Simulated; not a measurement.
## W(100) with 4 layers of random W-Nb, 2x2: scattering by chemical disorder

How strongly does chemical disorder scatter in W(100) with 4 layers of random W-Nb, 2x2?

Main program and level: unnamed code; plane-wave DFT, PBE, PAW files; ballistic transport by layer matching (Landauer), zero bias; PAW set soft_1.

## 1. Starting point

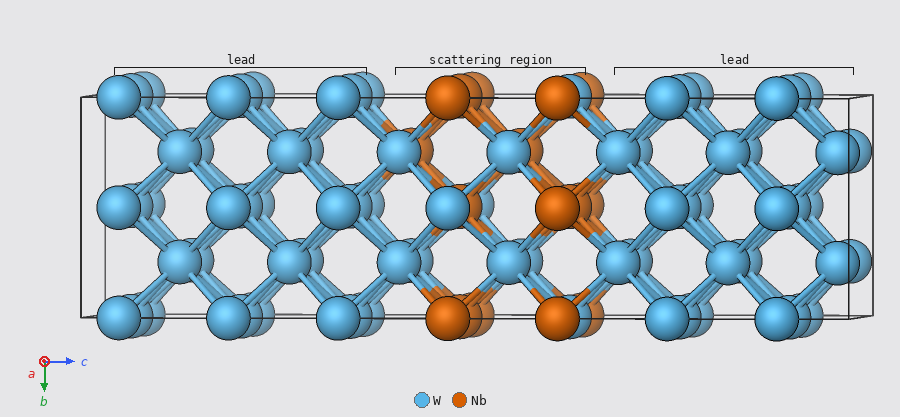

Start, viewed from the side, with the c axis across the page; tungsten blue, niobium orange. Some periodic images of atoms are drawn too.

The cell holds 56 atoms: 48 W and 8 Nb. Cell: a = 6.330 Å, b = 6.330 Å, c = 22.154 Å, α = 90.0°, β = 90.0°, γ = 90.0°. It derives from W. Regions: lead, 40 atoms (40 W); scattering region, 16 atoms (8 Nb and 8 W). The structure is stacked along c, and the current runs across the ab planes.

## 2. With 4 alloy layers

In 4 layers a share of 0.5 of the sites is given to Nb at random. The layers about the cell's end stay perfect and serve as the lead. Disorder leaves little or no symmetry, which makes such runs dear. Energies from -0.05 to 0.05 eV in steps of 0.05 eV are too few for the program's thermal sum, so it prints no conductance; for a metal the transmission near the Fermi level serves, at a fraction of the cost.

Contents of input.yaml:

```yaml
crystal:
  lattice:
    - [6.3296, 0.0, 0.0]
    - [0.0, 6.3296, 0.0]
    - [0.0, 0.0, 22.1536]
  atoms:
    - { symbol: W, position: [0.0, 0.0, 0.0357142857] }
    - { symbol: W, position: [0.0, 0.5, 0.0357142857] }
    - { symbol: W, position: [0.5, 0.0, 0.0357142857] }
    - { symbol: W, position: [0.5, 0.5, 0.0357142857] }
    - { symbol: W, position: [0.25, 0.25, 0.1071428571] }
    - { symbol: W, position: [0.25, 0.75, 0.1071428571] }
    - { symbol: W, position: [0.75, 0.25, 0.1071428571] }
    - { symbol: W, position: [0.75, 0.75, 0.1071428571] }
    - { symbol: W, position: [0.0, 0.0, 0.1785714286] }
    - { symbol: W, position: [0.0, 0.5, 0.1785714286] }
    - { symbol: W, position: [0.5, 0.0, 0.1785714286] }
    - { symbol: W, position: [0.5, 0.5, 0.1785714286] }
    - { symbol: W, position: [0.25, 0.25, 0.25] }
    - { symbol: W, position: [0.25, 0.75, 0.25] }
    - { symbol: W, position: [0.75, 0.25, 0.25] }
    - { symbol: W, position: [0.75, 0.75, 0.25] }
    - { symbol: W, position: [0.0, 0.0, 0.3214285714] }
    - { symbol: W, position: [0.0, 0.5, 0.3214285714] }
    - { symbol: W, position: [0.5, 0.0, 0.3214285714] }
    - { symbol: W, position: [0.5, 0.5, 0.3214285714] }
    - { symbol: Nb, position: [0.25, 0.25, 0.3928571429] }
    - { symbol: W, position: [0.25, 0.75, 0.3928571429] }
    - { symbol: W, position: [0.75, 0.25, 0.3928571429] }
    - { symbol: W, position: [0.75, 0.75, 0.3928571429] }
    - { symbol: Nb, position: [0.0, 0.0, 0.4642857143] }
    - { symbol: W, position: [0.0, 0.5, 0.4642857143] }
    - { symbol: Nb, position: [0.5, 0.0, 0.4642857143] }
    - { symbol: Nb, position: [0.5, 0.5, 0.4642857143] }
    - { symbol: Nb, position: [0.25, 0.25, 0.5357142857] }
    - { symbol: W, position: [0.25, 0.75, 0.5357142857] }
    - { symbol: W, position: [0.75, 0.25, 0.5357142857] }
    - { symbol: W, position: [0.75, 0.75, 0.5357142857] }
    - { symbol: Nb, position: [0.0, 0.0, 0.6071428571] }
    - { symbol: Nb, position: [0.0, 0.5, 0.6071428571] }
    - { symbol: W, position: [0.5, 0.0, 0.6071428571] }
    - { symbol: Nb, position: [0.5, 0.5, 0.6071428571] }
    - { symbol: W, position: [0.25, 0.25, 0.6785714286] }
    - { symbol: W, position: [0.25, 0.75, 0.6785714286] }
    - { symbol: W, position: [0.75, 0.25, 0.6785714286] }
    - { symbol: W, position: [0.75, 0.75, 0.6785714286] }
    - { symbol: W, position: [0.0, 0.0, 0.75] }
    - { symbol: W, position: [0.0, 0.5, 0.75] }
    - { symbol: W, position: [0.5, 0.0, 0.75] }
    - { symbol: W, position: [0.5, 0.5, 0.75] }
    - { symbol: W, position: [0.25, 0.25, 0.8214285714] }
    - { symbol: W, position: [0.25, 0.75, 0.8214285714] }
    - { symbol: W, position: [0.75, 0.25, 0.8214285714] }
    - { symbol: W, position: [0.75, 0.75, 0.8214285714] }
    - { symbol: W, position: [0.0, 0.0, 0.8928571429] }
    - { symbol: W, position: [0.0, 0.5, 0.8928571429] }
    - { symbol: W, position: [0.5, 0.0, 0.8928571429] }
    - { symbol: W, position: [0.5, 0.5, 0.8928571429] }
    - { symbol: W, position: [0.25, 0.25, 0.9642857143] }
    - { symbol: W, position: [0.25, 0.75, 0.9642857143] }
    - { symbol: W, position: [0.75, 0.25, 0.9642857143] }
    - { symbol: W, position: [0.75, 0.75, 0.9642857143] }
kpoints:
  mp_grid: { grid: [4, 4, 1] }
hamiltonian:
  xc: pbe
  pseudopotentials: { kind: paw, paw: { folder: soft_1 } }
scf:
  occupations: { method: fermi_dirac, width: 0.1 }
output:
  transmission: { leads: [[0, 4]], kmesh: [8, 8], e_range: [-0.05, 0.05], de: 0.05 }
  write_potential: true
  write_density: true
  volumetric_format: npy
```

Started as:

```
> dft run input.yaml --threads 4 --pin off --max-ram 15360MiB --backend cpu --events-out ev --progress --plain --runs-dir out
```

Numbers of over 12 decimals in the logs are rounded to 6 here.

The program printed:

```text
Engine: dft, aarch64-unknown-linux-gnu
Pseudopotentials: kind: paw
Pseudopotential: W, paw, valence charge 14, recommended cutoff 420 eV (normal), soft_1/W.paw
Pseudopotential: Nb, paw, valence charge 13, recommended cutoff 420 eV (normal), soft_1/Nb.paw
Functional definition: PBE
  parameter kappa = 0.804
  parameter beta = 0.066725
  exchange = pbe_x(kappa = kappa, mu = beta*pi^2/3)
  correlation = pbe_c(beta = beta)
Crystal: 56 atoms, lattice volume = 887.558 Å³
Basis set: ecut = 420 eV, 17351 PW (Γ)
Bands: 466, of which v1, the nominal top of the filled ones, is band 388 counted from 1 (387 counted from 0)
Symmetry: 2 space group operations
Space group: Cm (ITA 8), of the structure as read, at distance tolerance 9.6e-5 Å
k-points: 7 of 16 (time reversal used)
Non-local potential: W, projectors of the file, l = 0: 3, l = 1: 2, l = 2: 2, l = 3: 1
Non-local potential: Nb, projectors of the file, l = 0: 3, l = 1: 2, l = 2: 2, l = 3: 1
PAW form: soft (Blöchl's): semilocal exchange-correlation on the pseudo side does not see the compensation charge
PAW one-centre angular grid: W, 590 points (default); XC on 64 Gauss nodes
PAW one-centre angular grid: Nb, 590 points (default); XC on 64 Gauss nodes
Initial density: superposition of atomic densities (chi_scale 0.1, normalization cell, long waves of neutral atoms (reshape's long-wave potential 10.81 eV rms, cloud 3.26 Å wide))
Initial wavefunctions: pseudopotential atomic-orbital guess
Functional: x = pbe(κ = 0.804, μ = 0.219515), c = pbe(β = 0.066725)
SCF iter   1: F=—  HF=-534996.514290 eV  |F-HF|=—  |Δ(HF+E_count)|=         —  Δρ=1.01e-1  dr2=1.76e3  ethr=3.10e-3  ⟨swp⟩=5.1  Hψ=12026  notcnv=0  defer=17
preconditioner: auto → Kerker (q_TF=auto, 2.668 Å⁻¹)  [metal: Δε(μ)=0.001 eV  Ē_g=5.160 eV  σ=0.100 eV  W_gap=0.00  n_scr=286 (ndim 8)  ℏωp=22.6 eV  f_vac=0.000  D(μ)=33.21/eV (n_scr^D=262)]
SCF iter   2: F=—  HF=-534967.121673 eV  |F-HF|=—  |Δ(HF+E_count)|=    2.94e1  Δρ=6.17e-2  dr2=7.69e2  ethr=3.10e-3  ⟨swp⟩=2.7  Hψ=4975  notcnv=0  defer=49
SCF iter   3: F=—  HF=-534945.457908 eV  |F-HF|=—  |Δ(HF+E_count)|=    2.17e1  Δρ=1.46e-2  dr2=8.71e1  ethr=3.10e-3  ⟨swp⟩=3.0  Hψ=5647  notcnv=0  defer=40
SCF iter   4: F=—  HF=-534943.855749 eV  |F-HF|=—  |Δ(HF+E_count)|=    1.60e0  Δρ=7.60e-3  dr2=1.11e1  ethr=3.10e-3  ⟨swp⟩=3.0  Hψ=3911  notcnv=0  defer=11
SCF iter   5: F=—  HF=-534943.595609 eV  |F-HF|=—  |Δ(HF+E_count)|=   2.60e-1  Δρ=1.82e-3  dr2=1.06e0  ethr=1.43e-3  ⟨swp⟩=1.1  Hψ=3252  notcnv=0  defer=11
SCF iter   6: F=—  HF=-534943.575638 eV  |F-HF|=—  |Δ(HF+E_count)|=   2.00e-2  Δρ=4.91e-4  dr2=4.55e-2  ethr=1.36e-4  ⟨swp⟩=2.0  Hψ=3352  notcnv=0  defer=12
SCF iter   7: F=—  HF=-534943.574339 eV  |F-HF|=—  |Δ(HF+E_count)|=   1.30e-3  Δρ=1.39e-4  dr2=2.58e-3  ethr=5.86e-6  ⟨swp⟩=2.0  Hψ=3561  notcnv=0  defer=10
SCF iter   8: F=—  HF=-534943.574237 eV  |F-HF|=—  |Δ(HF+E_count)|=   1.02e-4  Δρ=3.73e-5  dr2=1.25e-4  ethr=3.33e-7  ⟨swp⟩=2.0  Hψ=3682  notcnv=0  defer=10
SCF iter   9: F=—  HF=-534943.574230 eV  |F-HF|=—  |Δ(HF+E_count)|=   6.32e-6  Δρ=7.46e-6  dr2=5.13e-6  ethr=1.61e-8  ⟨swp⟩=2.0  Hψ=4235  notcnv=0  defer=10
SCF iter  10: F=—  HF=-534943.573604 eV  |F-HF|=—  |Δ(HF+E_count)|=   6.27e-4  Δρ=1.59e-6  dr2=3.09e-7  ethr=6.61e-10  ⟨swp⟩=2.0  Hψ=4032  notcnv=0  defer=10
SCF iter  11: F=-534943.573604 eV  HF=-534943.573604 eV  |F-HF|=1.82e-8  |Δ(HF+E_count)|=   1.50e-8  Δρ=3.82e-7  dr2=1.88e-8  ethr=1.29e-11  ⟨swp⟩=7.7  Hψ=8609  notcnv=0
SCF 1 converged in 11 iterations: F = -534943.573604 eV  dr2 = 1.88e-8
  greatest PAW one-centre occupation: 0.999 electrons in one spin orbital (limit 2), on the W atom at site 34 (counted from 0), in its partial waves of l = 0
transmission: 69 of 672 steps passed
transmission: 138 of 672 steps passed
[...]
transmission: 672 of 672 steps passed
SCF converged after 11 iterations
Free energy (F): -534943.573604 eV
Harris-Foulkes:  -534943.573604 eV  (|F-HF|=1.82e-8)
Internal energy: -534942.878325 eV  (E = F + TS)
E sigma→0 (E₀):  -534943.225965 eV
Entropy (-TS):   -0.695278 eV (-12.416 meV/atom)
Fermi energy:    22.105556 eV
--- Per-component energies (eV) ---
  E_band       = -4293.726399
  E_kinetic    = 23288.822867
  E_local      = -30868.608632  (includes V_loc(G=0)·N_el)
  E_nonlocal   = -464.647396
  E_hartree    = 12619.978691
  E_xc         = -14198.653919
  E_vxc        = -12740.554203  (∫ρ·V_xc dr)
  E_paw        = -436398.427247  (= ΣΔE_a)
  E_vpaw       = -8748.702035  (= ΣTr[D̂ρ^β])
  E_aug_tail   = 0.007437  (compensation charges beyond the density's cutoff)
  E_ewald      = -88921.350126
  E_smearing   = -0.695278  (= −TS)
  E_closure    = 0.000000  (closes the sum)
  Σ components = -534943.573604   (vs F -534943.573604, Δ=0.00e0)
--- Band table (eV; the first three rows and the last of 7) ---
  k-point 0: bands = [... 384 lower, 22.3144, 22.3369, 22.3427, 22.3581, 22.3774, 22.3980, 22.4139, 22.4276, ... 74 higher]
  k-point 1: bands = [... 384 lower, 22.0931, 22.1184, 22.1829, 22.1895, 22.2558, 22.3157, 22.3484, 22.4045, ... 74 higher]
  k-point 2: bands = [... 384 lower, 21.6657, 21.7029, 21.7769, 21.8290, 22.3132, 22.3153, 22.3364, 22.3471, ... 74 higher]
  k-point 6: bands = [... 384 lower, 20.7707, 20.7731, 20.8436, 20.8819, 21.6765, 21.7332, 21.7400, 21.7858, ... 74 higher]
--- Transmission ---
  basis      : 349 plane waves across, 32 finite elements along
  points     : 21, standing for a mesh of 8 x 8
  energies   : 3 from -0.050000 to 0.050000 eV about the Fermi level, 0.050000 eV apart; the leads are filled to 0.000000 eV, and channels, transmission and decay are at 0.000000 eV
  crystal 0  : W4, at the sites [0, 4], period 1.5824 Å, over 15.82 Å; its Hamiltonian steps by up to 17.0 meV
    offset         : up to 0.0000 Å between an atom of the period and one for which it stands
    channels       : 5.531250e0 a spin
    conductance    : none, the energies end too early or step too widely for 300 K: set another output.transmission.e_range or a lower de, or, where they end at an eighth of basis.ecutwfc, a higher one
    slowest decay  : 0.0051 /Å at (0.5000, 0.3750)
  junction   : crystal 0 to crystal 0, 0.70 to 21.27 Å
    transmission   : 3.356851e0 a spin
    conductance    : none, the energies end too early or step too widely for 300 K: set another output.transmission.e_range or a lower de, or, where they end at an eighth of basis.ecutwfc, a higher one
```

Elapsed: 10 min, on 4 threads of Arm Neoverse V1, shared host; peak memory 7.5 GiB; 36 min of CPU time.

This step gave:

```yaml
free_energy: -534943.5736 eV
energy_at_zero_smearing: -534943.2260 eV
fermi_energy: 22.11 eV
cell_area: 40.06 Å²
transmission_per_spin_nearest_the_fermi_level: 3.357
open_channels_per_spin_nearest_the_fermi_level: 5.531
step_of_the_lead_s_potential: 17 meV
```

Per spin. The transmission, zone mean by energy, zero at the Fermi level:

```
energy (eV)  transmission, zone mean
    -0.0500                     3.37
     0.0000                     3.36
     0.0500                     3.26
```

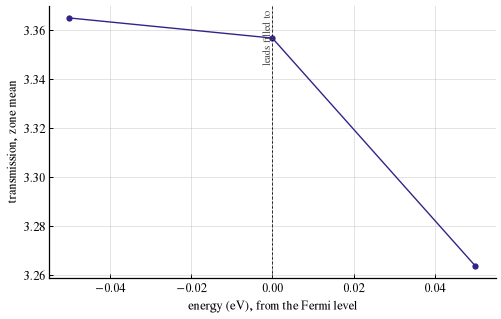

Transmission, zone mean against energy.

Per spin. Table of open channels, zone mean, lead by energy, zero at the Fermi level:

| energy (eV) | open channels, zone mean, lead |
| --- | --- |
| -0.0500 | 5.03 |
| 0.0000 | 5.53 |
| 0.0500 | 5.78 |

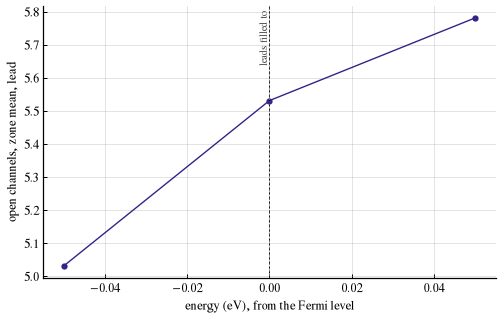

Open channels, zone mean, lead, plotted against energy.

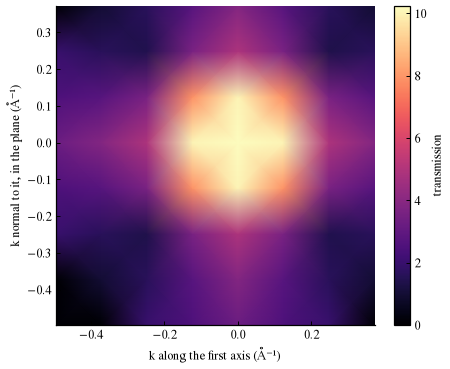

Transmission over k1 and k2. At 0.0000 eV from the Fermi level.

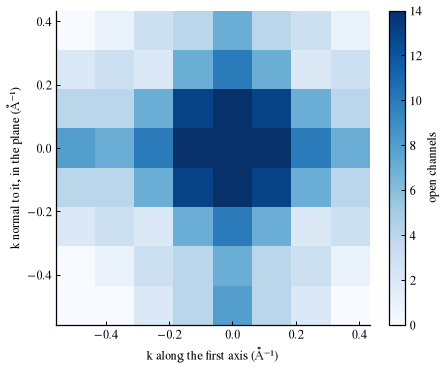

Open channels over k1 and k2. At 0.0000 eV from the Fermi level.

Over the solved energies the transmission per spin lies between 3.26 and 3.37, out of 5.45 channels of the lead on average (up to 5.78).

(Continued in part 2 of 2.)

[Logs are printed without paths, hosts, clocks, repeated set-up lines and the standing remarks that a program may print on its own settings, such as how far it seeks lower states.]

[Hosts, paths, dates, database ids (printed as entryN), source tags and the programs' standing remarks are cut or masked in the printed files.]
